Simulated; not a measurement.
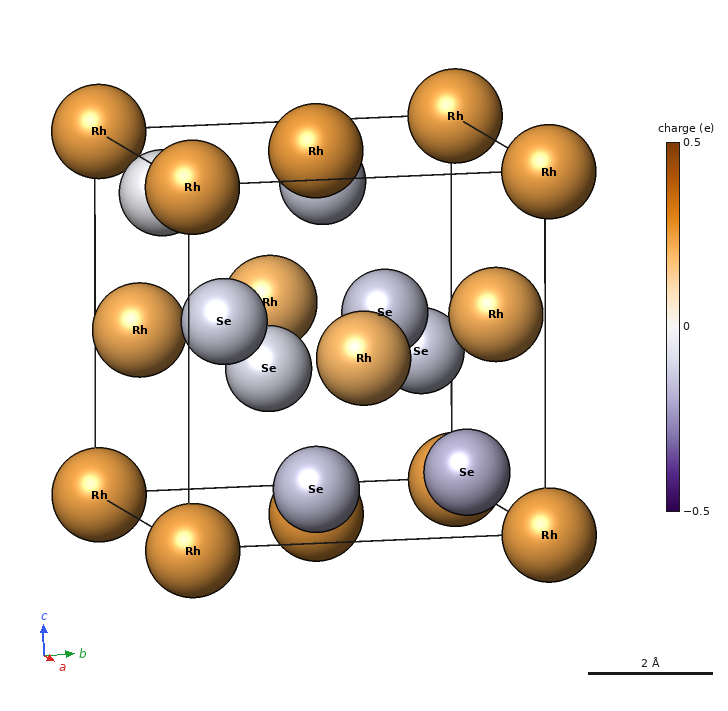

Structure drawing (spheres-only), viewed slightly off an axis. The frame is the simulation cell; atoms at its boundary are shown with their periodic copies. The atoms of this RhSe2 cell are coloured by their Bader charge.

Computational set-up: DFT, PAW plane waves, r2SCAN, a basis cut at 500 eV, a 3×3×3 sampling of the Brillouin zone, Fermi-Dirac smearing of 0.1 eV, no spin polarisation.

Q: Summarise the charge transfer.

A: Most positive: Rh; most negative: Se. Charges: about Rh +0.2 e; Se -0.2 to 0.0 e. Little charge moves, as in a metallic or covalent solid.

The structure is a generated cell, made by substituting some atoms of a known structure, with the atoms shaken; no relaxation was done. It was run through an electronic-structure code as a DFT input.

At this level of theory the cell isn't at rest (compressed, at 9 GPa and force components up to 2.6 eV/Å), so its distances can differ from those at equilibrium, the more so the softer the solid.

The run behind this (12 atoms in its input) took 3.9 min of wall time on 2 threads (processor not recorded). The program was a development build.
